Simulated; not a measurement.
System: Cl₂O, space group Fm-3m (No. 225) (one of a set of cubic test structures, which need not be the stable phase).

Calculation (development build): equation of state of a cubic crystal from periodic Kohn-Sham density functional theory without spin, third-order Birch-Murnaghan fit to the free energies; pressure corrected for the finite basis. Level: PBE.

```json
{"setting": "structure type", "value": "antifluorite"}
{"setting": "atoms in cell", "value": "3"}
{"setting": "space group number", "value": "225"}
{"setting": "lattice centring", "value": "face-centred primitive"}
{"setting": "k mesh", "value": "11×11×11"}
{"setting": "occupation method", "value": "Fermi–Dirac"}
{"setting": "occupation width", "value": "0.06123 eV"}
{"setting": "wave cutoff", "value": "420 eV"}
{"setting": "datasets", "value": "soft-1 PAW"}
{"setting": "density tolerance", "value": "1e-07 eV"}
{"setting": "bands", "value": "14"}
{"setting": "density cutoff ratio", "value": "4"}
{"setting": "search for lower states", "value": "default"}
```

What does the calculation give for the energy above the lowest point and pressure against volume? The volume takes the values 17.09, 17.46, 17.82, 18.18, 18.55, 18.91, 19.28 Å³/atom.

A third-order Birch–Murnaghan fit gives V0 = 18.18 Å³/atom, B0 = 41.5 GPa and B′ = 4.9. The energy above the lowest point is 9.54 meV/atom at volume 17.09 Å³/atom and 7.58 meV/atom at 19.28 Å³/atom; the lowest computed point is at volume 18.18 Å³/atom (0.00 meV/atom). The pressure falls from 2.977 GPa at volume 17.09 Å³/atom to −2.103 GPa at 19.28 Å³/atom, and changes sign near 18.18 Å³/atom.

| volume (Å³/atom) | energy above the lowest point (meV/atom) | pressure (GPa) |
| --- | --- | --- |
| 17.09 | 9.54 | 2.977 |
| 17.46 | 4.07 | 1.868 |
| 17.82 | 0.97 | 0.880 |
| 18.18 | 0.00 | 0.000 |
| 18.55 | 0.91 | −0.790 |
| 18.91 | 3.50 | −1.484 |
| 19.28 | 7.58 | −2.103 |

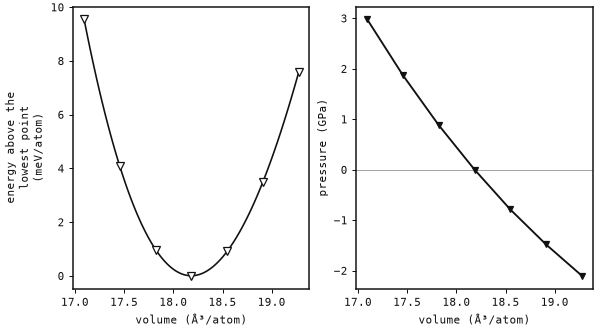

Keep in mind: cubic model structure, not the ambient form; modest k-mesh, values are not fully converged in k; no spin polarisation, a magnetic state may lie lower.
